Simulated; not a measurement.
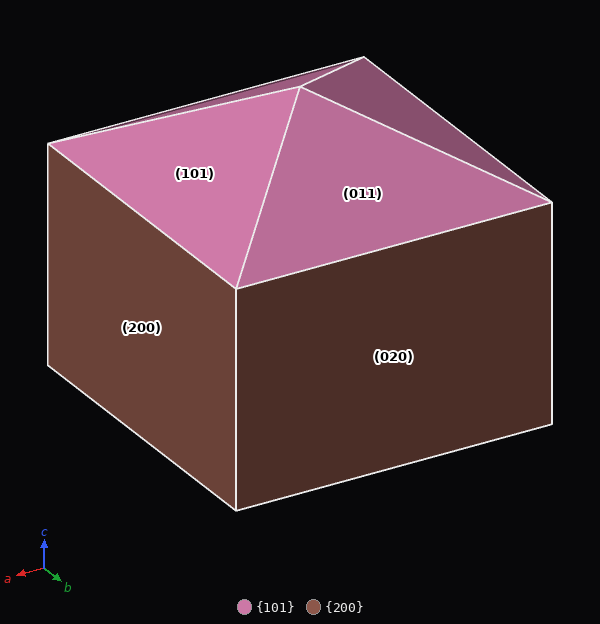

Tl, space group I4_1/amd (No. 141), a = 6.108 Å, b = 6.108 Å, c = 3.234 Å, α = 90.00°, β = 90.00°, γ = 90.00°. The shape was computed with the Donnay–Harker form of the Bravais–Friedel law: planes with larger spacing d grow more slowly and so show as larger faces; centring, glide planes and screw axes halve or divide d. Origin: the geometry relaxed with the program, DFT PBEsol, scalar-relativistic, plane waves, PAW; the starting structure was generated, so it need not be a known form of this composition. Forms under 0.4 % of the area are left out.

Question: How many faces does the whole crystal have, by form?

Answer: 12 faces: 4 of {200} and 8 of {101}.

Question: Which form makes up most of the surface, and how much?

Answer: {200}, with 4 faces and about 55 % of the area; its spacing is d = 3.054 Å.

Cost: the PBEsol cell relaxation behind this (2 atoms in its input) took 1.9 min of wall time on one thread (processor not recorded). The program was a development build.
